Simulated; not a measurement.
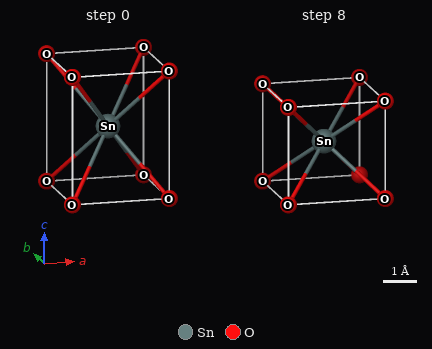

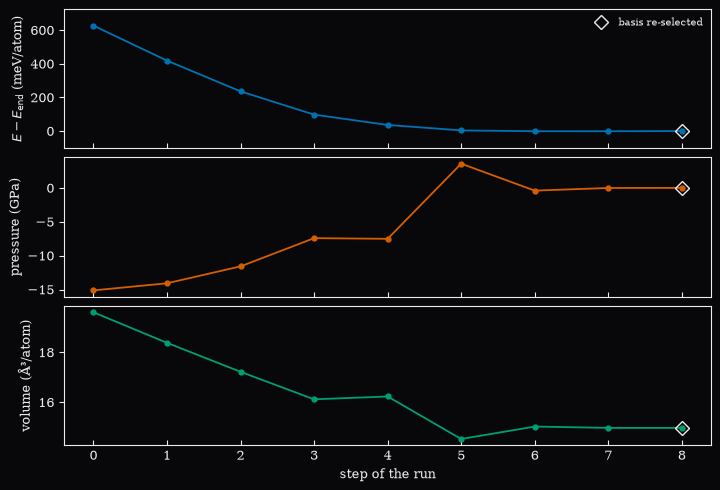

First and last geometry of a relaxation of a crystal of SnO (built on the CuAu (L1_0)_123 type) (coarse preliminary run), with the history of the run. Style: ball-and-stick. Shown: the cell of the calculation, slightly off an axis.

Case: CuAu (L1_0) type (P4/mmm, No. 123).

Level of theory: DFT r2SCAN, scalar-relativistic, plane waves, PAW. Settings: plane-wave cutoff 500 eV; k-point mesh 6 × 6 × 4; occupations gaussian; smearing width 0.1 eV; no spin polarisation; cell and atoms relaxed; force threshold 0.04 eV/Å; at most 70 steps.

> Did the run converge, and what did it change?

It converged. The atoms keep their places relative to the cell (all moves are under 0.005 Å). The volume changes by −23.7 %, with a = b 3.105 → 3.103 Å (0.0 %), c 4.069 → 3.109 Å (−23.6 %). Near-neighbour distances that change, for instance: O–Sn 2.993 → 2.689 Å. The space group (tolerance 0.01 Å) goes from P4/mmm (No. 123) to Pm-3m (No. 221). Over 7 accepted moves (8 points after the start) the energy falls by 627 meV per atom. All forces vanish by symmetry, so only the cell relaxes. The pressure goes from −15.13 to 0.01 GPa. At 1 point the geometry stayed and the basis and grid were re-selected for the new cell (energy shift of 0.9 meV per atom at most each time). The run took 41 s on 1 thread of Intel(R) Xeon(R) Platinum 8259CL CPU @ 2.50GHz (Skylake/Cascade Lake) (shared host), peak memory 0.45 GiB.
